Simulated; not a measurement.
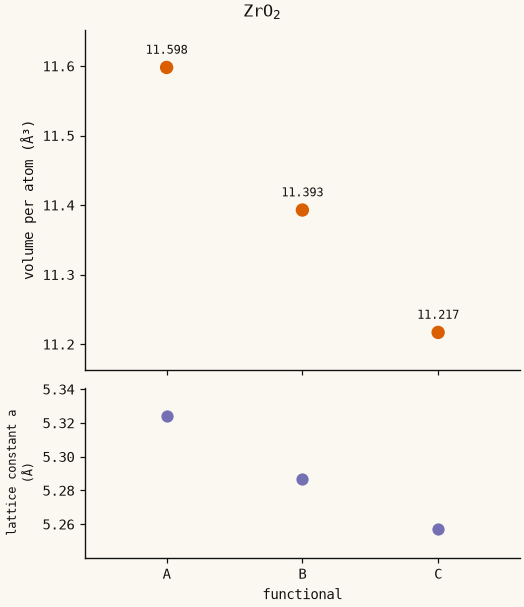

Plotted: volume per atom by functional, with the lattice constant a below, for ZrO₂. The labels are replaced by letters. In alphabetical order the cases are: PBE; PBEsol; r2SCAN.

Computed with an electronic-structure code: relaxed lattice of one prototype by several density functionals, zero stress, symmetry kept, spin-unpolarised plane waves.

prototype polar orthorhombic host; atoms in cell 12; periodic directions 3.

> Which letter stands for which functional?

A: PBE (11.6 Å³); B: r2SCAN (11.4 Å³); C: PBEsol (11.2 Å³).

Cost: 3 timed runs behind this (inputs of 12 atoms) needed 21 to 55 s of wall time each, on one NVIDIA H100 GPU, with 2 threads of AMD EPYC 7R13 (Zen 3). The machines were shared, so the times are rough. The program was a development build.
